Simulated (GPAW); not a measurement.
LiCl: single-point calculation

LiCl (2 atoms in the cell), computed with DFT, PBE, numerical atomic orbitals sz(dzp), PAW (GPAW 26.7.0).

The structure was built on a prototype by a generator. The geometry comes from this level: r2SCAN.

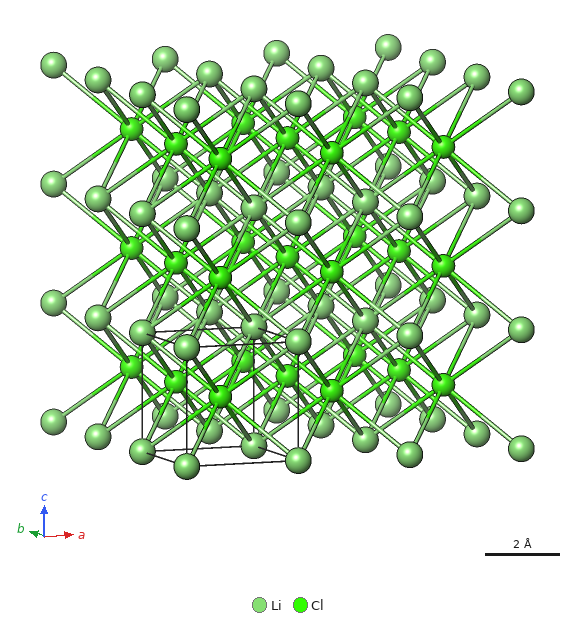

**Figure 1.** The structure (ball-and-stick view of the cell of the calculation, repeated 3 × 3 × 3, seen slightly off an axis). Near neighbours in the crystal (not all of them lie inside the picture): Li has 8 Cl at 2.83 Å; Cl has 8 Li at 2.83 Å.

**Key numbers**

- outcome: converged
- space group (tolerance 0.01 Å): Pm-3m (221)
- electrons treated: 8
- free energy relative to the program's reference atoms: −5.2710 eV
- band gap: 3.37 eV
- hardware: 1 thread of Arm Neoverse V1, 24 GiB of memory available, shared host
- wall time: 2.8 s
- peak memory: 0.13 GiB

**The input**
```python
import json
from ase import Atoms
from gpaw import GPAW, PW, FermiDirac

atoms = Atoms(['Li', 'Cl'],
              cell=[[3.27112358, 0.0, 0.0], [0.0, 3.27112358, 0.0], [0.0, 0.0, 3.27112358]],
              scaled_positions=[[0.0, 0.0, 0.0], [0.5, 0.5, 0.5]],
              pbc=True)
calc = GPAW(mode='lcao', basis='sz(dzp)', h=0.2, xc='PBE', kpts={'size': (6, 6, 6), 'gamma': True},
            occupations=FermiDirac(0.02), maxiter=100, legacy_gpaw=True, txt='gpaw.txt')
atoms.calc = calc
res = {'energy': atoms.get_potential_energy(force_consistent=True)}
res['electrons'] = calc.get_number_of_electrons()
res['k'] = calc.get_ibz_k_points().tolist()
res['levels'] = [calc.get_eigenvalues(kpt=i).tolist() for i in range(len(res['k']))]
points = [[0.0, 0.0, 0.0], [0.0, 0.5, 0.0], [0.5, 0.5, 0.0], [0.5, 0.5, 0.5], [0.0, 0.5, 0.5]]
bands = calc.fixed_density(kpts=points, symmetry='off', txt='bands.txt')
res['points'] = [bands.get_eigenvalues(kpt=i).tolist() for i in range(len(points))]
json.dump(res, open('results.json', 'w'))
print('free energy (eV):', round(res['energy'], 5))
```

Launched with:
```bash
python run.py
```

**What the program printed**
```
___ ___ ___ _ _ _
 |   |   |_  | | | |
 | | | | | . | | | |
 |__ |  _|___|_____|  26.7.0
 |___|_|

OpenMP: False

Versions:

Paths:

Git-hashes:

OMP_NUM_THREADS: 1

Input parameters:
  basis: sz(dzp)
  h: 0.2
  kpts: {gamma: True,
         size: (6, 6, 6)}
  maxiter: 100
  mode: lcao
  occupations: {fixmagmom: False,
                name: fermi-dirac,
                width: 0.02}
  xc: PBE

System changes: positions, numbers, cell, pbc, initial_charges, initial_magmoms

Initialize ...

species:
  Li:
    name:    Lithium
    id:
    Z:       3.0
    valence: 1
    core:    2
    charge:  0.0  # [|e|]
    compensation charges:
      type: gauss
      rc: 0.33  # [Å]
      lmax: 2
    cutoffs:
      filter: 1.91  # [Å]
      core: 2.55  # [Å]
    projectors
    | kind |    occ | energy [eV] | rcut [Å] |
    |------|--------|-------------|----------|
    |   2s |  1.000 |      -2.874 |    1.058 |
    |   2p |  0.000 |      -1.090 |    1.058 |
    |    s |        |      24.337 |    1.058 |

    LCAO basis set for Li:
      Name: sz(dzp)
      Number of radial functions: 1
      Number of spherical harmonics: 1
        l=0, rc=10.8906 Bohr: 2s-sz confined orbital
      Number of RI-basis functions 0

  Cl:
    name:    Chlorine
    id:
    Z:       17.0
    valence: 7
    core:    10
    charge:  0.0  # [|e|]
    compensation charges:
      type: gauss
      rc: 0.25  # [Å]
      lmax: 2
    cutoffs:
      filter: 1.40  # [Å]
      core: 1.49  # [Å]
    projectors
    | kind |    occ | energy [eV] | rcut [Å] |
    |------|--------|-------------|----------|
    |   3s |  2.000 |     -20.689 |    0.794 |
    |   3p |  5.000 |      -8.594 |    0.794 |
    |    s |        |       6.523 |    0.794 |
    |    p |        |      18.617 |    0.794 |
    |    d |        |       0.000 |    0.794 |

    LCAO basis set for Cl:
      Name: sz(dzp)
      Number of radial functions: 2
      Number of spherical harmonics: 4
        l=0, rc=5.1719 Bohr: 3s-sz confined orbital
        l=1, rc=6.2656 Bohr: 3p-sz confined orbital
      Number of RI-basis functions 0

Reference energy: -12757.737216  # eV

Spin-paired calculation

Convergence criteria:
 Maximum [total energy] change in last 3 cyles: 0.0005 eV / valence electron
 Maximum integral of absolute [dens]ity change: 0.0001 electrons / valence electron
 Maximum integral of absolute [eigenst]ate change: 4e-08 eV^2 / valence electron
 Maximum number of scf [iter]ations: 100
 (Square brackets indicate name in SCF output, whereas a 'c' in
 the SCF output indicates the quantity has converged.)

Symmetries present (total): 48

  ( 1  0  0)  ( 1  0  0)  ( 1  0  0)  ( 1  0  0)  ( 1  0  0)  ( 1  0  0)
  ( 0  1  0)  ( 0  1  0)  ( 0  0  1)  ( 0  0  1)  ( 0  0 -1)  ( 0  0 -1)
  ( 0  0  1)  ( 0  0 -1)  ( 0  1  0)  ( 0 -1  0)  ( 0  1  0)  ( 0 -1  0)

  ( 1  0  0)  ( 1  0  0)  ( 0  1  0)  ( 0  1  0)  ( 0  1  0)  ( 0  1  0)
  ( 0 -1  0)  ( 0 -1  0)  ( 1  0  0)  ( 1  0  0)  ( 0  0  1)  ( 0  0  1)
  ( 0  0  1)  ( 0  0 -1)  ( 0  0  1)  ( 0  0 -1)  ( 1  0  0)  (-1  0  0)

  ( 0  1  0)  ( 0  1  0)  ( 0  1  0)  ( 0  1  0)  ( 0  0  1)  ( 0  0  1)
  ( 0  0 -1)  ( 0  0 -1)  (-1  0  0)  (-1  0  0)  ( 1  0  0)  ( 1  0  0)
  ( 1  0  0)  (-1  0  0)  ( 0  0  1)  ( 0  0 -1)  ( 0  1  0)  ( 0 -1  0)

  ( 0  0  1)  ( 0  0  1)  ( 0  0  1)  ( 0  0  1)  ( 0  0  1)  ( 0  0  1)
  ( 0  1  0)  ( 0  1  0)  ( 0 -1  0)  ( 0 -1  0)  (-1  0  0)  (-1  0  0)
  ( 1  0  0)  (-1  0  0)  ( 1  0  0)  (-1  0  0)  ( 0  1  0)  ( 0 -1  0)

  ( 0  0 -1)  ( 0  0 -1)  ( 0  0 -1)  ( 0  0 -1)  ( 0  0 -1)  ( 0  0 -1)
  ( 1  0  0)  ( 1  0  0)  ( 0  1  0)  ( 0  1  0)  ( 0 -1  0)  ( 0 -1  0)
  ( 0  1  0)  ( 0 -1  0)  ( 1  0  0)  (-1  0  0)  ( 1  0  0)  (-1  0  0)

  ( 0  0 -1)  ( 0  0 -1)  ( 0 -1  0)  ( 0 -1  0)  ( 0 -1  0)  ( 0 -1  0)
  (-1  0  0)  (-1  0  0)  ( 1  0  0)  ( 1  0  0)  ( 0  0  1)  ( 0  0  1)
  ( 0  1  0)  ( 0 -1  0)  ( 0  0  1)  ( 0  0 -1)  ( 1  0  0)  (-1  0  0)

  ( 0 -1  0)  ( 0 -1  0)  ( 0 -1  0)  ( 0 -1  0)  (-1  0  0)  (-1  0  0)
  ( 0  0 -1)  ( 0  0 -1)  (-1  0  0)  (-1  0  0)  ( 0  1  0)  ( 0  1  0)
  ( 1  0  0)  (-1  0  0)  ( 0  0  1)  ( 0  0 -1)  ( 0  0  1)  ( 0  0 -1)

  (-1  0  0)  (-1  0  0)  (-1  0  0)  (-1  0  0)  (-1  0  0)  (-1  0  0)
  ( 0  0  1)  ( 0  0  1)  ( 0  0 -1)  ( 0  0 -1)  ( 0 -1  0)  ( 0 -1  0)
  ( 0  1  0)  ( 0 -1  0)  ( 0  1  0)  ( 0 -1  0)  ( 0  0  1)  ( 0  0 -1)

216 k-points: 6 x 6 x 6 Monkhorst-Pack grid + [1/12,1/12,1/12]
20 k-points in the irreducible part of the Brillouin zone
       k-points in crystal coordinates                weights
   0:     0.00000000    0.00000000    0.00000000          1/216
   1:     0.16666667    0.00000000    0.00000000          6/216
   2:     0.16666667    0.16666667    0.00000000         12/216
   3:     0.16666667    0.16666667    0.16666667          8/216
   4:     0.33333333    0.00000000    0.00000000          6/216
   5:     0.33333333    0.16666667    0.00000000         24/216
   6:     0.33333333    0.16666667    0.16666667         24/216
   7:     0.33333333    0.33333333    0.00000000         12/216
   8:     0.33333333    0.33333333    0.16666667         24/216
   9:     0.33333333    0.33333333    0.33333333          8/216
          ...
  19:     0.50000000    0.50000000    0.50000000          1/216

Wave functions: LCAO
  Diagonalizer: Serial LAPACK
  Atomic Correction: dense with blas
  Data-type: complex

Occupation numbers: Fermi-Dirac:
  width: 0.0200  # eV

Eigensolver
   LCAO using direct dense diagonalizer

Densities:
  Coarse grid: 16*16*16 grid
  Fine grid: 32*32*32 grid
  Total Charge: 0.000000

Density mixing:
  Method: separate
  Backend: msr1
  Linear mixing parameter: 0.05
  old densities: 10
  Width of damping distribution: 1.1
  Damping of long wavelength oscillations: 20

Hamiltonian:
  XC and Coulomb potentials evaluated on a 32*32*32 grid
  Using the PBE Exchange-Correlation functional
  Interpolation: tri-quintic (5. degree polynomial)
  Poisson solver: FastPoissonSolver using
    Stencil: 6*3+1=19 point O(h^6) finite-difference Laplacian
    FFT axes: [np.int64(0), np.int64(1), np.int64(2)]
    FST axes: []

XC parameters: PBE with 2 nearest neighbor stencil

Memory estimate:
  Process memory now: 109.22 MiB
  Calculator: 7.19 MiB
    Density: 5.14 MiB
      Arrays: 0.81 MiB
      Localized functions: 3.71 MiB
      Mixer: 0.62 MiB
    Hamiltonian: 0.82 MiB
      Arrays: 0.53 MiB
      XC: 0.00 MiB
      Poisson: 0.00 MiB
      vbar: 0.29 MiB
    Wavefunctions: 1.23 MiB
      C [qnM]: 0.01 MiB
      S, T [2 x qmm]: 0.02 MiB
      P [aqMi]: 0.00 MiB
      BasisFunctions: 1.20 MiB
      Eigensolver: 0.00 MiB

Total number of cores used: 1

Number of atoms: 2
Number of atomic orbitals: 5
Number of bands in calculation: 5
Number of valence electrons: 8
Bands to converge: occupied

... initialized

Initializing position-dependent things.

Density initialized from atomic densities
   .-------.
  /|       |
 * |       |
 | |  Cl   |
 | .-------.
 |/       /
 Li------*

Atomic positions and initial magnetic moments

Positions:
   0 Li     0.000000    0.000000    0.000000    ( 0.0000,  0.0000,  0.0000)
   1 Cl     1.635562    1.635562    1.635562    ( 0.0000,  0.0000,  0.0000)

Unit cell:
           periodic     x           y           z      points  spacing
  1. axis:    yes    3.271124    0.000000    0.000000    16     0.2044
  2. axis:    yes    0.000000    3.271124    0.000000    16     0.2044
  3. axis:    yes    0.000000    0.000000    3.271124    16     0.2044

  Lengths:   3.271124   3.271124   3.271124
  Angles:   90.000000  90.000000  90.000000

Effective grid spacing dv^(1/3) = 0.2044

iter:   1    -5.665068        c
iter:   2    -5.612601        c -0.98
iter:   3    -5.270922        c -1.01
iter:   4    -5.270955        c -2.40
iter:   5    -5.270965c       c -2.72
iter:   6    -5.270965c       c -4.02c

Converged after 6 iterations.

Dipole moment: (-0.245586, -0.245586, -0.245586) |e|*Ang

Energy contributions relative to reference atoms: (reference = -12757.737216)

Kinetic:        +45.650855
Potential:      -40.179296
External:        +0.000000
XC:             -10.888950
Entropy (-ST):   -0.000000
Local:           +0.146426
SIC:             +0.000000
--------------------------
Free energy:     -5.270965
Extrapolated:    -5.270965

Showing only first 2 kpts
 Kpt  Band  Eigenvalues  Occupancy
  0     2      2.45510    2.00000
  0     3      2.45510    2.00000
  0     4      6.59374    0.00000

  1     2      2.55503    2.00000
  1     3      2.55503    2.00000
  1     4      7.54034    0.00000

Fermi level: 3.73549

Gap: 3.371 eV
Transition (v -> c):
  (s=0, k=16, n=3, [0.50, 0.50, 0.00]) -> (s=0, k=0, n=4, [0.00, 0.00, 0.00])
Direct/indirect transitions are different
Direct gap: 4.139 eV
Transition at: (s=0, k=0, n=3, [0.00, 0.00, 0.00])

free energy (eV): -5.27096
```
